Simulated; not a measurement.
VO

```yaml
crystal:
  lattice:
    - [4.24547, 0.00000, 0.00000]
    - [0.00000, 4.24547, 0.00000]
    - [0.00000, 0.00000, 4.24547]
  atoms:
    - { symbol: V, position: [0.00000, 0.00000, 0.00000] }
    - { symbol: V, position: [0.50000, 0.50000, 0.00000] }
    - { symbol: V, position: [0.50000, 0.00000, 0.50000] }
    - { symbol: V, position: [0.00000, 0.50000, 0.50000] }
    - { symbol: O, position: [0.50000, 0.00000, 0.00000] }
    - { symbol: O, position: [0.00000, 0.50000, 0.00000] }
    - { symbol: O, position: [0.00000, 0.00000, 0.50000] }
    - { symbol: O, position: [0.50000, 0.50000, 0.50000] }
```

Space group Fm-3m; computed pressure about −27 GPa in this cell; the program warned that the cutoff is below the recommended one and a starting moment wasn't kept; spin-polarised, but the moments vanished.

The calculation used DFT, PBE, PAW with the program's default frozen-core files, scalar-relativistic.

In a PAW calculation such maps are meaningful between the atoms, not at the nuclei.

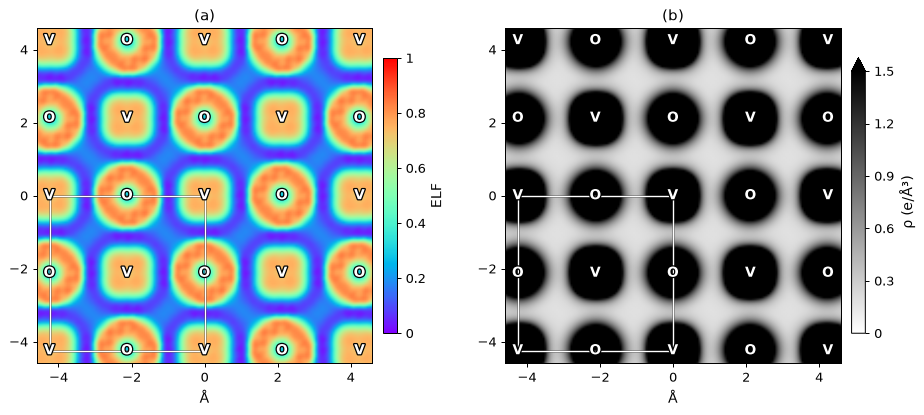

Figure 1. (a) electron localisation function; (b) valence pseudo-density on the (100) plane of the conventional cell.

Q: What do the fields say about this system?

A: The plane passes through V and O nuclei. V–O (2.12 Å): ρ at the midpoint is about 0.37 e/Å³; the ELF peaks at about 0.80 in the valence shell of O, 0.7 Å from its nucleus, and is about 0.05 at the midpoint; no shared electron pair shows on this line. Between the atoms the lowest density in this plane is 0.18 e/Å³. The features right at V lie inside the PAW spheres, where the map follows smoothed inner orbitals and isn't to be read closely.

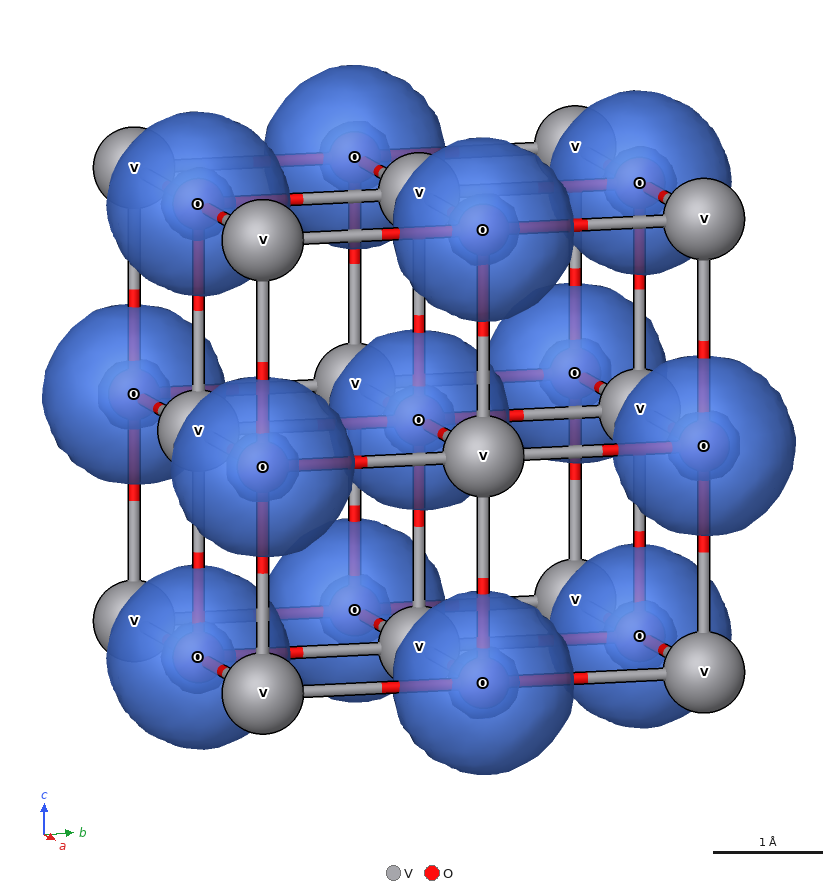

Figure 2. Isosurface of the electron localisation function at 0.65 (blue), seen slightly off an axis. Core shells and regions of very low density are left out. Sticks mark near contacts.

Q: What do the ELF domains correspond to?

A: At this value the surface marks out four regions wrapped around O (the valence shell of each), counted in one cell of 8 atoms. Regions shared between cells count once.

Q: Does the calculation give a band gap?

A: It has no gap at the Fermi level in this calculation; for some compounds with open d or f shells that is a failure of the functional, or of the magnetic order tried, and not a property.

The run behind this (2 atoms in its input) took 6.2 s of wall time on one thread (processor not recorded). Launch command: `dft run input.yaml --threads 1 --pin off --max-ram 3072MiB --backend cpu --events-out ev --progress --plain --runs-dir out`. The program was a development build.
